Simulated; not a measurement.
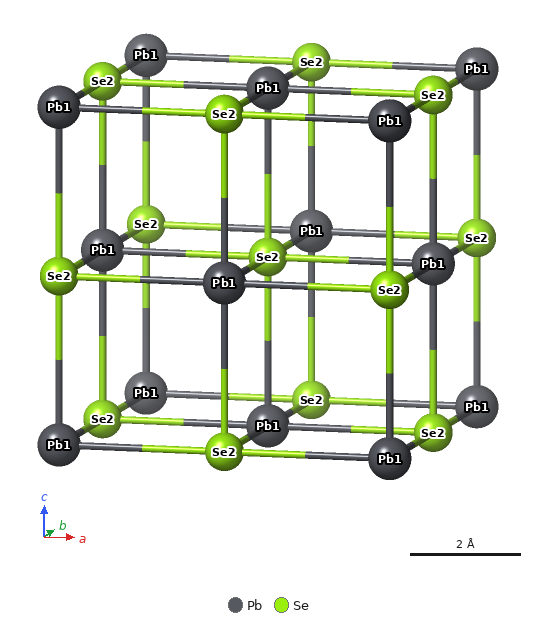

Fig. 1: The structure as given in the input (ball-and-stick view of the cell 4 times as large as that of the calculation, set on its symmetry axes, seen slightly off an axis; atoms are numbered from 1 in the order of the input). Near neighbours in the crystal (not all of them lie inside the picture): Pb has 6 Se at 3.11 Å; Se has 6 Pb at 3.11 Å.

# What a change does: geometry relaxation on PbSe

System: PbSe (2 atoms in the cell).
Method of run 1: DFT, r2SCAN, plane waves, PAW, no spin polarisation.

The structure was built on a prototype by a generator. The geometry comes from this level: PBE. Text and figures count atoms from 1; the logs count them from 0 in places.

**Input file, run 1**
```yaml
crystal:
  lattice:
    - [0.0, 3.1086758755, 3.1086758755]
    - [3.1086758755, 0.0, 3.1086758755]
    - [3.1086758755, 3.1086758755, 0.0]
  atoms:
    - { symbol: Pb, position: [0.0, 0.0, 0.0] }
    - { symbol: Se, position: [0.5, 0.5, 0.5] }
kpoints:
  mp_grid: { grid: [6, 6, 6] }
hamiltonian:
  xc: r2scan
scf:
  occupations: { method: fermi_dirac, width: 0.02 }
relax:
  f_tol: 0.005
  cell: {}
```

Command:
```bash
dft run input.yaml --threads 4 --pin off --max-ram 7372MiB --backend cpu --events-out ev --progress --plain --runs-dir out
```

Hardware: 4 threads of Arm Neoverse V1, 24 GiB of memory available, shared host.

**Output, shortened to warnings, some set-up lines, iterations and results (run 1)**
```
Basis set: ecut = 500 eV, 1471 PW (Γ), exchange–correlation on 144×144×144 points (64 copies of the dense FFT grid, shifted against one another)
Symmetry: 48 space group operations
k-points: 16 of 216
Initial density: superposition of atomic densities (neutral atoms: chi_scale 0, normalization atom), corrected by the library's trained network
[...]
SCF iter   1: F=—  HF=-17400.334489 eV  |F-HF|=—  |Δ(HF+E_count)|=         —  Δρ=6.13e-3  dr2=2.71e-2  dr2_τ=3.68e-3  ethr=1.77e-3  ⟨swp⟩=6.2  Hψ=1487  notcnv=0
SCF iter   2: F=—  HF=-17400.331354 eV  |F-HF|=—  |Δ(HF+E_count)|=   3.14e-3  Δρ=1.80e-3  dr2=1.44e-3  dr2_τ=3.47e-4  ethr=9.02e-5  ⟨swp⟩=2.2  Hψ=659  notcnv=0
SCF iter   3: F=—  HF=-17400.331357 eV  |F-HF|=—  |Δ(HF+E_count)|=   2.37e-6  Δρ=7.08e-4  dr2=3.60e-4  dr2_τ=1.40e-5  ethr=4.81e-6  ⟨swp⟩=2.0  Hψ=608  notcnv=0
SCF iter   4: F=—  HF=-17400.331364 eV  |F-HF|=—  |Δ(HF+E_count)|=   7.09e-6  Δρ=2.85e-4  dr2=2.81e-5  dr2_τ=1.61e-6  ethr=1.20e-6  ⟨swp⟩=2.0  Hψ=380  notcnv=0
SCF iter   5: F=—  HF=-17400.331372 eV  |F-HF|=—  |Δ(HF+E_count)|=   7.89e-6  Δρ=4.37e-5  dr2=5.10e-7  dr2_τ=1.51e-8  ethr=9.37e-8  ⟨swp⟩=2.8  Hψ=448  notcnv=0
[... 22 lines ...]
SCF iter   3: F=—  HF=-17400.334959 eV  |F-HF|=—  |Δ(HF+E_count)|=   4.39e-9  Δρ=2.10e-6  dr2=6.32e-10  dr2_τ=2.81e-10  ethr=7.89e-12  ⟨swp⟩=2.0  Hψ=544  notcnv=0
SCF iter   4: F=—  HF=-17400.334959 eV  |F-HF|=—  |Δ(HF+E_count)|=   1.92e-9  Δρ=6.17e-7  dr2=4.51e-11  dr2_τ=2.43e-11  ethr=2.11e-12  ⟨swp⟩=2.2  Hψ=461  notcnv=0
SCF iter   5: F=-17400.334959 eV  HF=-17400.334959 eV  |F-HF|=1.82e-11  |Δ(HF+E_count)|=  1.89e-10  Δρ=8.81e-8  dr2=1.28e-12  dr2_τ=5.09e-13  ethr=1.00e-12  ⟨swp⟩=5.9  …
SCF 4 converged in 5 iterations: F = -17400.334959 eV  dr2 = 1.28e-12
relax step   4: F+E_penalty+E_count = -17400.33495925 eV  Δ(F+E_penalty+E_count) = +3.686e-5 eV  max|allowed force component| = 5.522e-29 eV/Å  Δτ_max = 0.0000 Å  P = -0.015 …
basis re-selected at this cell: Δ(F+E_penalty+E_count) = +3.686e-5 eV, ΔP = -0.001 GPa vs the last step (what re-selecting the basis moved, of the pressure what is left beyond the Pulay correction that the steps carried, after the strain that the cell walked since its last selection, with what the …
SCF converged after 5 iterations
Free energy (F): -17400.334959 eV
Harris-Foulkes:  -17400.334959 eV  (|F-HF|=1.82e-11)
Internal energy: -17400.334959 eV  (E = F + TS)
E sigma→0 (E₀):  -17400.334959 eV
Fermi energy:    8.750607 eV
--- Per-component energies (eV) ---
  E_band       = -456.951827
  E_kinetic    = 405.146418
  E_local      = -3574.826088  (includes V_loc(G=0)·N_el)
  E_nonlocal   = -244.729623
  E_hartree    = 1662.599922
  E_xc         = -307.242451
  E_vxc        = -251.371052  (∫ρ·V_xc dr)
  E_paw        = -12356.129367  (= ΣΔE_a)
  E_vpaw       = -132.037700  (= ΣTr[D̂ρ^β])
  E_aug_tail   = -0.000181  (compensation charges beyond the density's cutoff)
  E_vtau       = 15.666554  (kinetic-family band-sum trace: ∫τ·v_τ [+ j·A + Jᵃ·Aᵃ] dr)
  E_ewald      = -2984.354321
  E_core_change = -0.799268  (= ΣΔE_core)
  E_smearing   = -0.000000  (= −TS)
  E_closure    = -0.000000  (closes the sum)
  Σ components = -17400.334959   (vs F -17400.334959, Δ=0.00e0)
--- Forces (eV/Å), atoms counted from 1 ---
  atom   1  Pb    -0.00000000     0.00000000    -0.00000000
  atom   2  Se     0.00000000    -0.00000000     0.00000000
  max |Σ_I F_I| component: 9.15e-29 eV/Å
--- Stress (GPa, compression-positive) ---
       -0.014744      -0.000000      -0.000000
       -0.000000      -0.014744      -0.000000
       -0.000000       0.000000      -0.014744
  P = ⅓ Tr σ = -0.0147 GPa (-0.147 kbar)
--- Relaxed structure (3 steps of the walk, 3 accepted, 1 SCFs on fresh bases) ---
  F+E_penalty+E_count = -17400.33495925 eV   max|allowed force component| = 5.522e-29 eV/Å   (the final SCF, on the basis selected at the relaxed cell)
  cell:  # Å, volume = 58.9329 Å³
    - [-6.623983642764268e-34, 3.0887022216356406, 3.0887022216356406]
    - [3.0887022216356406, 4.267374077550057e-34, 3.0887022216356406]
[...]
```

Run 2 used a changed input.

**The two runs side by side**

```csv
quantity,run 1,run 2
outcome,converged,converged
free energy per atom (eV),−8700.1675,−8493.3310
"energy per atom, smearing taken to zero (eV)",−8700.1675,−8493.3308
pressure (GPa),−0.01,−0.01
volume per atom (Å³),29.47,27.50
largest force (eV/Å),0.000,0.000
SCF iterations,24,27
irreducible k-points,16,16
wall time (shared host),4.2 s,1.7 s
```

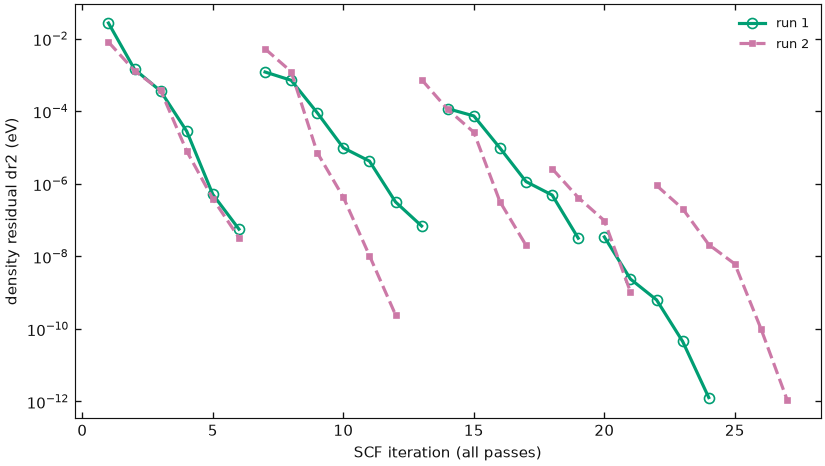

Fig. 2: Convergence of the two runs: density residual dr2 against the SCF iteration. A break in a curve parts two SCF passes. Run 1 takes 24 iterations in all, and run 2 takes 27.

What was changed in the input?

The change (lines with − go, lines with + come):
```diff
-  xc: r2scan
+  xc: lda
```

The total energies belong to different methods, so their difference says nothing on which is more stable or more accurate. The volume per atom goes from 29.47 to 27.50 Å³. The functional changes from r2SCAN to LDA. The SCF takes 27 iterations over all geometry steps against 24. The default cutoff goes from 500 to 420 eV with the change.

**Output, shortened to warnings, some set-up lines, iterations and results (run 2)**
```
Basis set: ecut = 420 eV, 1211 PW (Γ)
Symmetry: 48 space group operations
k-points: 16 of 216
Initial density: superposition of atomic densities (neutral atoms: chi_scale 0, normalization atom), corrected by the library's trained network
[...]
SCF iter   1: F=—  HF=-16986.594595 eV  |F-HF|=—  |Δ(HF+E_count)|=         —  Δρ=4.09e-3  dr2=8.12e-3  ethr=1.77e-3  ⟨swp⟩=6.2  Hψ=1435  notcnv=0
SCF iter   2: F=—  HF=-16986.591142 eV  |F-HF|=—  |Δ(HF+E_count)|=   3.45e-3  Δρ=2.00e-3  dr2=1.31e-3  ethr=2.71e-5  ⟨swp⟩=2.4  Hψ=579  notcnv=0
SCF iter   3: F=—  HF=-16986.590864 eV  |F-HF|=—  |Δ(HF+E_count)|=   2.78e-4  Δρ=6.01e-4  dr2=3.76e-4  ethr=4.35e-6  ⟨swp⟩=2.0  Hψ=527  notcnv=0
SCF iter   4: F=—  HF=-16986.590746 eV  |F-HF|=—  |Δ(HF+E_count)|=   1.18e-4  Δρ=1.71e-4  dr2=7.96e-6  ethr=1.25e-6  ⟨swp⟩=2.1  Hψ=525  notcnv=0
SCF iter   5: F=—  HF=-16986.590742 eV  |F-HF|=—  |Δ(HF+E_count)|=   4.54e-6  Δρ=2.42e-5  dr2=3.87e-7  ethr=2.65e-8  ⟨swp⟩=2.0  Hψ=545  notcnv=0
[... 27 lines ...]
SCF iter   4: F=—  HF=-16986.662079 eV  |F-HF|=—  |Δ(HF+E_count)|=   3.64e-9  Δρ=2.96e-6  dr2=6.16e-9  ethr=7.04e-11  ⟨swp⟩=2.0  Hψ=545  notcnv=0
SCF iter   5: F=—  HF=-16986.662079 eV  |F-HF|=—  |Δ(HF+E_count)|=   1.70e-9  Δρ=6.70e-7  dr2=1.01e-10  ethr=2.05e-11  ⟨swp⟩=2.0  Hψ=378  notcnv=0
SCF iter   6: F=-16986.662079 eV  HF=-16986.662079 eV  |F-HF|=1.09e-11  |Δ(HF+E_count)|=  3.64e-12  Δρ=1.00e-7  dr2=1.12e-12  ethr=1.00e-12  ⟨swp⟩=5.8  Hψ=1253  notcnv=0
SCF 5 converged in 6 iterations: F = -16986.662079 eV  dr2 = 1.12e-12
relax step   5: F+E_penalty+E_count = -16986.66207858 eV  Δ(F+E_penalty+E_count) = +6.500e-4 eV  max|allowed force component| = 7.757e-30 eV/Å  Δτ_max = 0.0000 Å  P = -0.011 …
basis re-selected at this cell: Δ(F+E_penalty+E_count) = +6.500e-4 eV, ΔP = -0.007 GPa vs the last step (what re-selecting the basis moved, of the pressure what is left beyond the Pulay correction that the steps carried, after the strain that the cell walked since its last selection, with what the …
SCF converged after 6 iterations
Free energy (F): -16986.662079 eV
Harris-Foulkes:  -16986.662079 eV  (|F-HF|=1.09e-11)
Internal energy: -16986.661250 eV  (E = F + TS)
E sigma→0 (E₀):  -16986.661664 eV
Entropy (-TS):   -0.000829 eV (-0.414 meV/atom)
Fermi energy:    9.411132 eV
--- Per-component energies (eV) ---
  E_band       = -420.427804
  E_kinetic    = 408.210062
  E_local      = -3472.509014  (includes V_loc(G=0)·N_el)
  E_nonlocal   = -235.204527
  E_hartree    = 1616.091001
  E_xc         = -323.891292
  E_vxc        = -233.369423  (∫ρ·V_xc dr)
  E_paw        = -11927.555001  (= ΣΔE_a)
  E_vpaw       = -119.736415  (= ΣTr[D̂ρ^β])
  E_aug_tail   = -0.000515  (compensation charges beyond the density's cutoff)
  E_ewald      = -3053.941613
  E_core_change = 2.139649  (= ΣΔE_core)
  E_smearing   = -0.000829  (= −TS)
  E_closure    = 0.000000  (closes the sum)
  Σ components = -16986.662079   (vs F -16986.662079, Δ=0.00e0)
--- Forces (eV/Å), atoms counted from 1 ---
  atom   1  Pb    -0.00000000     0.00000000     0.00000000
  atom   2  Se     0.00000000    -0.00000000    -0.00000000
  max |Σ_I F_I| component: 1.39e-29 eV/Å
--- Stress (GPa, compression-positive) ---
       -0.010682      -0.000000      -0.000000
       -0.000000      -0.010682      -0.000000
       -0.000000      -0.000000      -0.010682
  P = ⅓ Tr σ = -0.0107 GPa (-0.107 kbar)
--- Relaxed structure (4 steps of the walk, 4 accepted, 1 SCFs on fresh bases) ---
  F+E_penalty+E_count = -16986.66207858 eV   max|allowed force component| = 7.757e-30 eV/Å   (the final SCF, on the basis selected at the relaxed cell)
  cell:  # Å, volume = 54.9955 Å³
    - [2.675070317270184e-34, 3.0183228716795267, 3.0183228716795267]
    - [3.0183228716795267, 1.3502735887173314e-33, 3.0183228716795267]
    - [3.0183228716795267, 3.0183228716795267, 8.534748155100113e-34]
  atoms:
    - { symbol: Pb, position: [1.0738586793756118e-33, -1.817299303558781e-33, 1.6520902759630516e-34] }
    - { symbol: Se, position: [0.5, 0.5, 0.5] }
```

For both runs: Spin–orbit coupling is left out, which matters for Pb.
